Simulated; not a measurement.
# Mending a single-point calculation on SiC

System: SiC (Pm-3m, 2 atoms in the cell).
Method of the first run: DFT, r2SCAN, plane waves, PAW, no spin polarisation.

The structure was built on a prototype by a generator. Some settings of this run were made unusual or wrong on purpose. The geometry comes from this level: r2SCAN. Text and figures count atoms from 1; the logs count them from 0 in places.

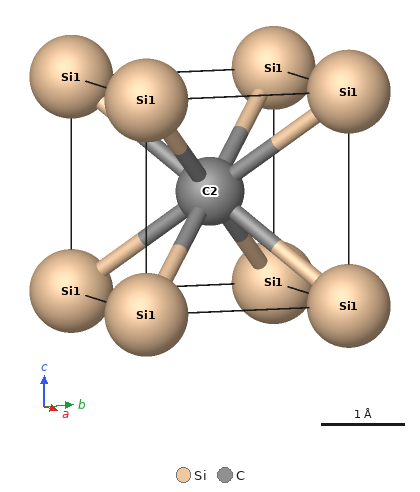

Figure 1. The input geometry (ball-and-stick view of the cell of the calculation, seen slightly off an axis; atoms are numbered from 1 in the order of the input). Near neighbours in the crystal (not all of them lie inside the picture): Si has 8 C at 2.27 Å; C has 8 Si at 2.27 Å.

## The input, the first run
```yaml
crystal:
  lattice:
    - [2.620122866, 0.0, 0.0]
    - [0.0, 2.620122866, 0.0]
    - [0.0, 0.0, 2.620122866]
  atoms:
    - { symbol: Si, position: [0.0, 0.0, 0.0] }
    - { symbol: C, position: [0.5, 0.5, 0.5] }
kpoints:
  mp_grid: { grid: [1, 1, 8] }
hamiltonian:
  xc: r2scan
scf:
  occupations: { method: fermi_dirac, width: 0.02 }
  n_extra_bands: 4
output:
  forces: true
  stress: true
  eigenvalues: true
```

Launched with:
```bash
dft run input.yaml --threads 4 --pin off --max-ram 3686MiB --backend cpu --events-out ev --progress --plain --runs-dir out
```

Hardware: 4 threads of an x86-64 CPU, shared host.

## Output, shortened to warnings, some set-up lines, iterations and results (the first run)
```
Warning: crystal.symmetry: narrowed to the stabiliser of the k-point mesh — unitary ops 48 → 16; excluded 32 operations that carry a point of the 1×1×8 mesh (shift [0, 0, 0]) off the mesh (the run samples exactly the mesh kpoints.mp_grid names, as under crystal.symmetry.detect: false, and its converged state has the mesh's symmetry, not the crystal's; ε∞, the Born charges and the force constants …
Basis set: ecut = 500 eV, 461 PW (Γ), exchange–correlation on 80×80×80 points (64 copies of the dense FFT grid, shifted against one another)
Symmetry: 16 space group operations
k-points: 5 of 8
Initial density: superposition of atomic densities (neutral atoms: chi_scale 0, normalization atom), corrected by the library's trained network
[...]
SCF iter   1: F=—  HF=-878.555413 eV  |F-HF|=—  |Δ(HF+E_count)|=         —  Δρ=1.38e-1  dr2=2.85e0  dr2_τ=8.31e-1  ethr=1.77e-3  ⟨swp⟩=5.8  Hψ=318  notcnv=0
SCF iter   2: F=—  HF=-878.556803 eV  |F-HF|=—  |Δ(HF+E_count)|=   1.39e-3  Δρ=5.52e-2  dr2=3.49e-1  dr2_τ=1.11e-1  ethr=1.77e-3  ⟨swp⟩=3.2  Hψ=138  notcnv=0
SCF iter   3: F=—  HF=-878.607195 eV  |F-HF|=—  |Δ(HF+E_count)|=   5.04e-2  Δρ=2.80e-2  dr2=5.13e-2  dr2_τ=2.76e-3  ethr=1.77e-3  ⟨swp⟩=2.2  Hψ=75  notcnv=0
SCF iter   4: F=—  HF=-878.663031 eV  |F-HF|=—  |Δ(HF+E_count)|=   5.58e-2  Δρ=5.31e-3  dr2=2.04e-3  dr2_τ=9.21e-5  ethr=6.42e-4  ⟨swp⟩=2.4  Hψ=85  notcnv=0
SCF iter   5: F=—  HF=-878.664740 eV  |F-HF|=—  |Δ(HF+E_count)|=   1.71e-3  Δρ=4.59e-4  dr2=1.24e-5  dr2_τ=5.45e-7  ethr=2.55e-5  ⟨swp⟩=2.6  Hψ=87  notcnv=0
SCF iter   6: F=—  HF=-878.664756 eV  |F-HF|=—  |Δ(HF+E_count)|=   1.61e-5  Δρ=7.64e-5  dr2=4.41e-7  dr2_τ=2.59e-8  ethr=1.55e-7  ⟨swp⟩=3.2  Hψ=84  notcnv=0
SCF iter   7: F=-878.664757 eV  HF=-878.664757 eV  |F-HF|=2.72e-9  |Δ(HF+E_count)|=   1.06e-6  Δρ=4.96e-6  dr2=4.05e-9  dr2_τ=1.21e-10  ethr=1.25e-9  ⟨swp⟩=5.4  Hψ=236  …
SCF 1 converged in 7 iterations: F = -878.664757 eV  dr2 = 4.05e-9
SCF converged after 7 iterations
Free energy (F): -878.664757 eV
Harris-Foulkes:  -878.664757 eV  (|F-HF|=2.72e-9)
Internal energy: -878.664757 eV  (E = F + TS)
E sigma→0 (E₀):  -878.664757 eV
Fermi energy:    15.668438 eV
--- Per-component energies (eV) ---
  E_band       = 61.501916
  E_kinetic    = 148.216530
  E_local      = -52.616554  (includes V_loc(G=0)·N_el)
  E_nonlocal   = 45.322561
  E_hartree    = 20.385391
  E_xc         = -99.099733
  E_vxc        = -115.207655  (∫ρ·V_xc dr)
  E_paw        = -620.764342  (= ΣΔE_a)
  E_vpaw       = -10.229446  (= ΣTr[D̂ρ^β])
  E_aug_tail   = 0.000011  (compensation charges beyond the density's cutoff)
  E_vtau       = 5.246120  (kinetic-family band-sum trace: ∫τ·v_τ [+ j·A + Jᵃ·Aᵃ] dr)
  E_ewald      = -320.007414
  E_core_change = -0.101207  (= ΣΔE_core)
  E_smearing   = -0.000000  (= −TS)
  E_closure    = 0.000000  (closes the sum)
  Σ components = -878.664757   (vs F -878.664757, Δ=0.00e0)
--- Forces (eV/Å), atoms counted from 1 ---
  atom   1  Si    -0.00000000    -0.00000000     0.00000000
  atom   2  C      0.00000000    -0.00000000     0.00000000
  max |Σ_I F_I| component: 2.76e-30 eV/Å
--- Stress (GPa, compression-positive) ---
       17.971659       0.000000       0.000000
        0.000000      17.971659       0.000000
        0.000000       0.000000      25.173510
  P = ⅓ Tr σ = 20.3723 GPa (203.723 kbar)
```

What went wrong, and how is the input to be mended?

Answer. Some settings of this run were drawn to be unusual or wrong. It converged; results that depend on the unusual settings are not reference values. The program warns: the k-point mesh lowers the symmetry that the run can use.

A run of the same system that converges differs from this input as follows (lines with − go, lines with + come):
```diff
-  mp_grid: { grid: [1, 1, 8] }
+  mp_grid: { grid: [6, 6, 6] }
```

## Output, shortened to warnings, some set-up lines, iterations and results (the second run)
```
Basis set: ecut = 500 eV, 461 PW (Γ), exchange–correlation on 80×80×80 points (64 copies of the dense FFT grid, shifted against one another)
Symmetry: 48 space group operations
k-points: 20 of 216
Initial density: superposition of atomic densities (neutral atoms: chi_scale 0, normalization atom), corrected by the library's trained network
[...]
SCF iter   1: F=—  HF=-886.661069 eV  |F-HF|=—  |Δ(HF+E_count)|=         —  Δρ=1.55e-2  dr2=3.94e-2  dr2_τ=3.92e-2  ethr=1.77e-3  ⟨swp⟩=5.8  Hψ=1250  notcnv=0
SCF iter   2: F=—  HF=-886.697534 eV  |F-HF|=—  |Δ(HF+E_count)|=   3.65e-2  Δρ=5.23e-3  dr2=5.61e-3  dr2_τ=1.39e-3  ethr=4.92e-4  ⟨swp⟩=3.0  Hψ=476  notcnv=0  defer=4
SCF iter   3: F=—  HF=-886.696448 eV  |F-HF|=—  |Δ(HF+E_count)|=   1.09e-3  Δρ=2.68e-3  dr2=7.51e-4  dr2_τ=9.74e-6  ethr=7.02e-5  ⟨swp⟩=2.7  Hψ=279  notcnv=0  defer=4
SCF iter   4: F=—  HF=-886.696641 eV  |F-HF|=—  |Δ(HF+E_count)|=   1.93e-4  Δρ=4.54e-4  dr2=5.41e-5  dr2_τ=2.39e-6  ethr=9.39e-6  ⟨swp⟩=3.0  Hψ=299  notcnv=0  defer=4
SCF iter   5: F=—  HF=-886.696630 eV  |F-HF|=—  |Δ(HF+E_count)|=   1.13e-5  Δρ=3.48e-5  dr2=7.39e-8  dr2_τ=1.07e-8  ethr=6.76e-7  ⟨swp⟩=2.1  Hψ=217  notcnv=0  defer=4
SCF iter   6: F=-886.696630 eV  HF=-886.696630 eV  |F-HF|=2.45e-9  |Δ(HF+E_count)|=   1.43e-7  Δρ=7.36e-6  dr2=1.04e-8  dr2_τ=3.64e-10  ethr=9.24e-10  ⟨swp⟩=2.8  Hψ=598  …
SCF 1 converged in 6 iterations: F = -886.696630 eV  dr2 = 1.04e-8
SCF converged after 6 iterations
Free energy (F): -886.696630 eV
Harris-Foulkes:  -886.696630 eV  (|F-HF|=2.45e-9)
Internal energy: -886.695281 eV  (E = F + TS)
E sigma→0 (E₀):  -886.695955 eV
Entropy (-TS):   -0.001349 eV (-0.674 meV/atom)
Fermi energy:    13.039560 eV
--- Per-component energies (eV) ---
  E_band       = 47.506751
  E_kinetic    = 128.940155
  E_local      = -41.730530  (includes V_loc(G=0)·N_el)
  E_nonlocal   = 50.132709
  E_hartree    = 14.389847
  E_xc         = -99.737557
  E_vxc        = -117.647290  (∫ρ·V_xc dr)
  E_paw        = -618.581290  (= ΣΔE_a)
  E_vpaw       = -7.076378  (= ΣTr[D̂ρ^β])
  E_aug_tail   = 0.000006  (compensation charges beyond the density's cutoff)
  E_vtau       = 6.107701  (kinetic-family band-sum trace: ∫τ·v_τ [+ j·A + Jᵃ·Aᵃ] dr)
  E_ewald      = -320.007414
  E_core_change = -0.101207  (= ΣΔE_core)
  E_smearing   = -0.001349  (= −TS)
  E_closure    = -0.000000  (closes the sum)
  Σ components = -886.696630   (vs F -886.696630, Δ=0.00e0)
--- Forces (eV/Å), atoms counted from 1 ---
  atom   1  Si    -0.00000000     0.00000000    -0.00000000
  atom   2  C     -0.00000000    -0.00000000    -0.00000000
  max |Σ_I F_I| component: 4.60e-31 eV/Å
--- Stress (GPa, compression-positive) ---
       -0.409998      -0.000000       0.000000
        0.000000      -0.409998       0.000000
        0.000000       0.000000      -0.409998
  P = ⅓ Tr σ = -0.4100 GPa (-4.100 kbar)
```

## The two runs side by side

```csv
quantity,the first run,the second run
outcome,converged,converged
free energy per atom (eV),−439.3324,−443.3483
"energy per atom, smearing taken to zero (eV)",−439.3324,−443.3480
gap on the mesh (eV),0.84,0.00
pressure (GPa),20.37,−0.41
largest force (eV/Å),0.000,0.000
SCF iterations,7,6
irreducible k-points,5,20
plane waves at Γ,461,461
wall time (shared host),3.6 s,3.4 s
```

The free energy of the second run is 4015.9 meV per atom lower, which measures how much it depends on this numerical setting. The gap of 0.84 eV on the mesh closes. Between meshes this is a matter of sampling: the true gap is no larger than the smaller value. The pressure goes from 20.37 to −0.41 GPa. The SCF takes 6 iterations against 7. The irreducible k-points go from 5 to 20.
